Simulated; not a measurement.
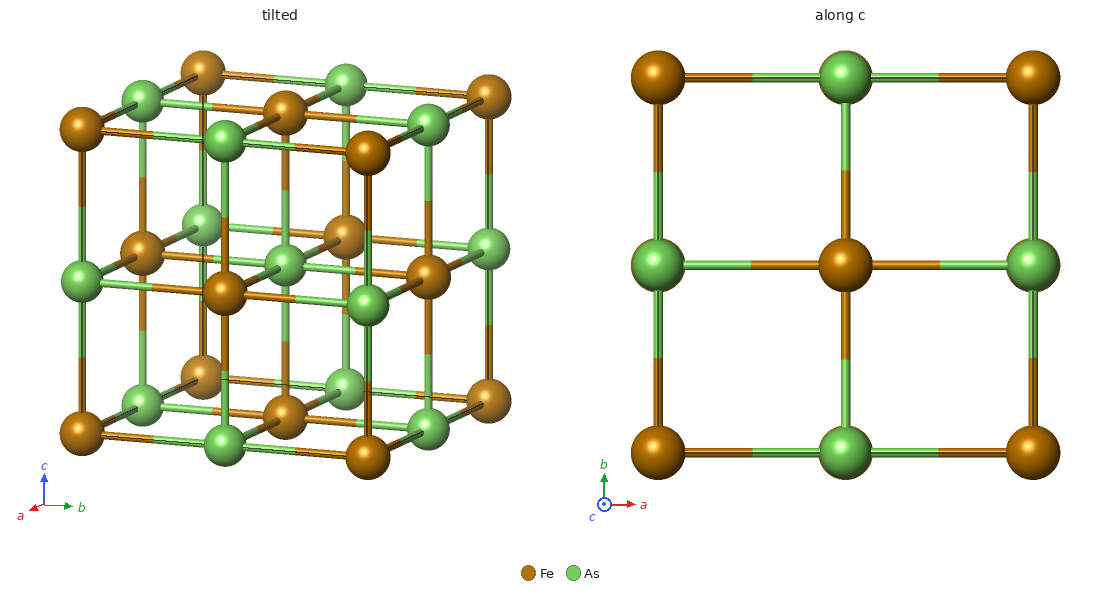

View slightly off an axis and along the c axis, drawn as a ball-and-stick model. The edges of the conventional unit cell are marked. Cell: a = 5.09 Å, b = 5.09 Å, c = 5.09 Å, α = 90.00°, β = 90.00°, γ = 90.00°.

The geometry is that of a generated cell, made by putting these elements into a known structure type (the compound may or may not exist in this form), without relaxation. It was run through an electronic-structure code as a DFT input.

### Give a description of the structure.

Composition: FeAs. It belongs to space group Fm-3m (No. 225) and has a face-centred cubic lattice. It adopts the structure known as rock salt (NaCl type). One cell contains 4 Fe, 4 As, 8 atoms in all. Around each Fe lie six As in an octahedral arrangement at about 2.5 Å. Each As atom has six Fe in an octahedral arrangement at about 2.5 Å around it. The bonds build a three-dimensional framework.

The numbers come from DFT, PAW plane waves, r2SCAN, using cutoff 500 eV, k-points about 0.34 Å⁻¹ apart, Fermi-Dirac smearing of 0.05 eV, collinear spins.

### Which atoms carry magnetic moments in this run, and how do they order?

The state reached is antiferromagnetic. Sizes: Fe 3.3 μB; net moment 0.0 μB in the run's cell of 4 atoms.

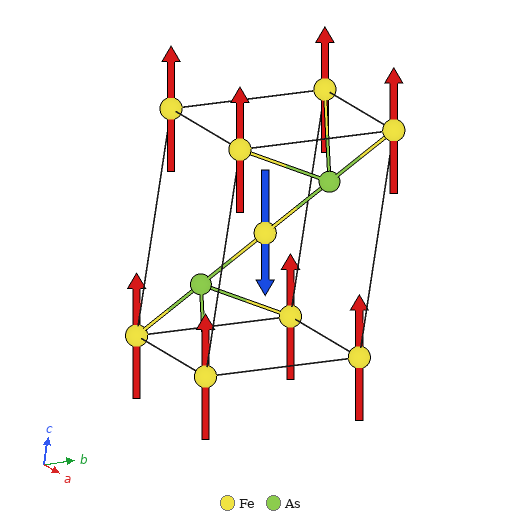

Site moments above 0.25 μB as arrows, small induced ones on non-metal atoms left out (red along the largest or up, blue against, purple across). The run's cell of 4 atoms is drawn in a reduced setting, so axes and origin can differ from the first picture.

### What is the electronic character?

No gap: in this calculation bands cross the Fermi level.

### List the Bader charges.

Fe +0.81 e; As -0.81 e.

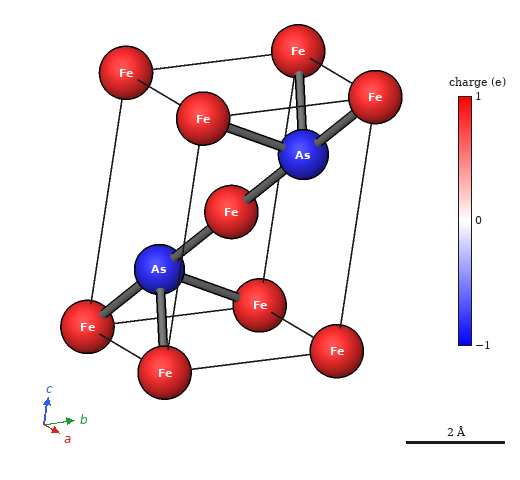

The atoms coloured by those charges. The run's cell of 4 atoms is drawn in a reduced setting, so axes and origin can differ from the first picture.

### Does this geometry sit at a stationary point of the energy?

No. All forces vanish to within 0.01 eV/Å. The pressure is 2.2 GPa, so the cell would expand.

The run behind this (4 atoms in its input) took 68 s of wall time on one thread of AMD EPYC 9R45 (Zen 5). Command: `dft run input.yaml --threads 1 --pin off --max-ram 2560MiB --backend cpu --events-out ev --progress --plain --runs-dir out`. The host was shared, so the time is rough. The program was a development build.
